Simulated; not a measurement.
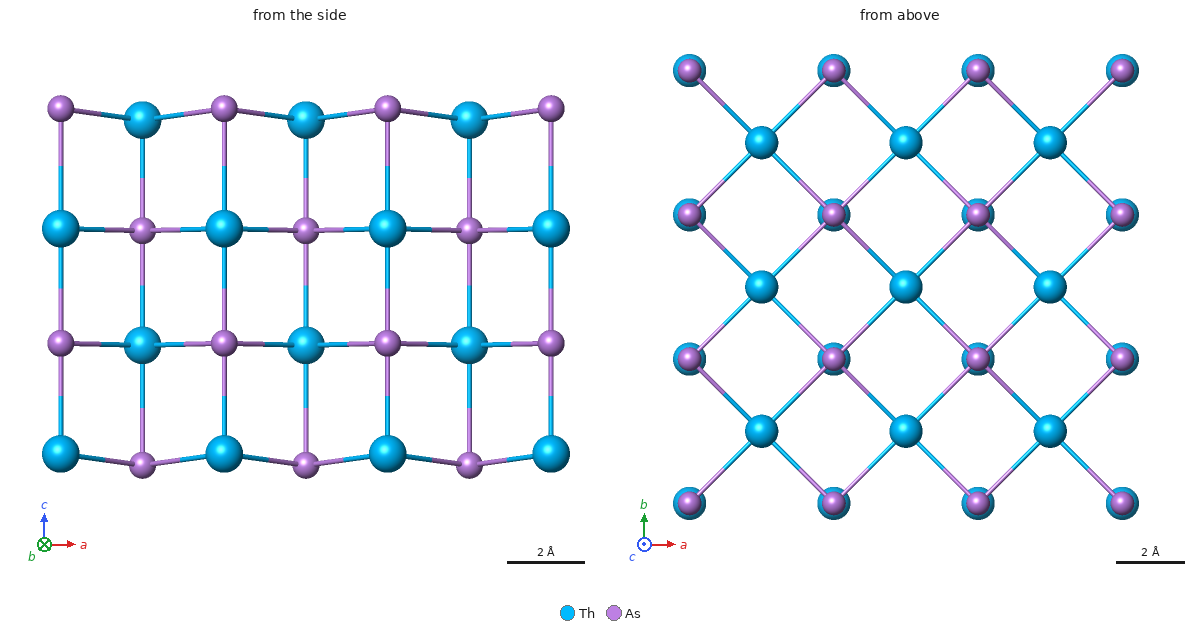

A ball-and-stick picture of a periodic slab, seen from the side and from above. The surface normal points up in side views; the vacuum is left out. 3×3 cells are drawn in the plane, with atoms at the edges repeated.

The cell holds 4 Th, 4 As. The slab was cut from bulk ThAs (Fm-3m).

With which atoms do the two faces end?

Answer. The top face ends in As and Th, the bottom face in As and Th. The two faces are alike.

How far apart are the outermost atoms along the normal?

Answer. About 9 Å from the lowest to the highest atom.

What is the stacking of atomic planes, top to bottom?

Answer. Four planes: ThAs / ThAs / ThAs / ThAs.

Which lattice plane is parallel to the surface?

Answer. (1 0 0).

Run with an electronic-structure code, DFT PBE, scalar-relativistic, plane waves, PAW and these settings: wavefunction cutoff 420 eV, an 8×8×1 mesh of k-points, Gaussian smearing of 0.1 eV, no spin polarisation.

Give the work function of each face.

Answer. 3.06 eV on both faces.

The model was built from a structure type filled with these elements by a generator (whether the compound takes this form wasn't checked); a slab was cut from it. The atoms were relaxed in a fixed cell with DFT PBE, scalar-relativistic, plane waves, PAW.

Time and hardware: the PBE relaxation behind this (8 atoms in its input) took 1.7 min (wall time) on 2 threads of Arm Neoverse V2, with a peak memory of 0.82 GiB. The command was `dft run input.yaml --threads 2 --pin off --max-ram 4096MiB --backend cpu --events-out ev --progress --plain --runs-dir out`. The host was shared with other jobs. The program was a development build.
